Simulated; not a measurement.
System: SrO, space group I-4m2, 2 atoms in the cell, zincblende type, epitaxial (xy) strain −0.3%.

Space group I-4m2 (No. 119). a = 3.935 Å, b = 3.935 Å, c = 5.616 Å, α = 90.00°, β = 90.00°, γ = 90.00°
| atom | site | symmetry | x | y | z |
| --- | --- | --- | --- | --- | --- |
| Sr | 2a | -4m2 | 0.0000 | 0.0000 | 0.0000 |
| O | 2d | -4m2 | 0.5000 | 0.0000 | 0.2500 |

Method: DFT, HSE06, plane waves, PAW, no spin polarisation, 6×6×6 k mesh, 420 eV cutoff.

What does the calculation give for the electronic structure?

There is a gap; over the k points computed it is 3.85 eV (indirect; the smallest direct gap is 4.74 eV). The upper group of valence states starts about 1.5 eV under the valence-band top (which lies at −1.9 eV on this axis), with a gap beneath it; it holds about 6 electrons a cell. Within the window shown, the tallest peak of the filled states lies 0.5 eV under the valence-band top, at about 6.4 states per eV and cell.

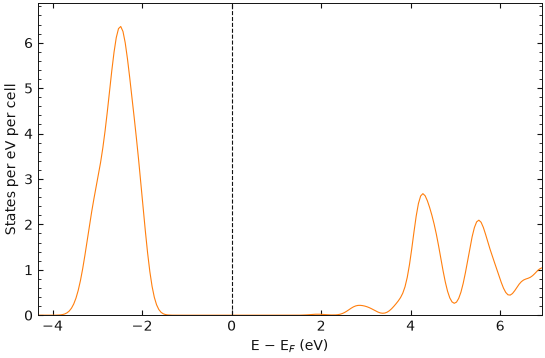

Density of states. Energies are counted from the Fermi level, put mid-gap where there is a gap. The curve is built from the levels of the k mesh with Gaussians 0.4 eV wide, which also blur the band edges.

The HSE06 single point behind this (2 atoms in its input) needed 26 s (wall time) on 4 threads (processor not recorded). The command was `dft run input.yaml --threads 4 --pin off --max-ram 3686MiB --backend cpu --events-out ev --progress --plain --runs-dir out`. The program was a development build.
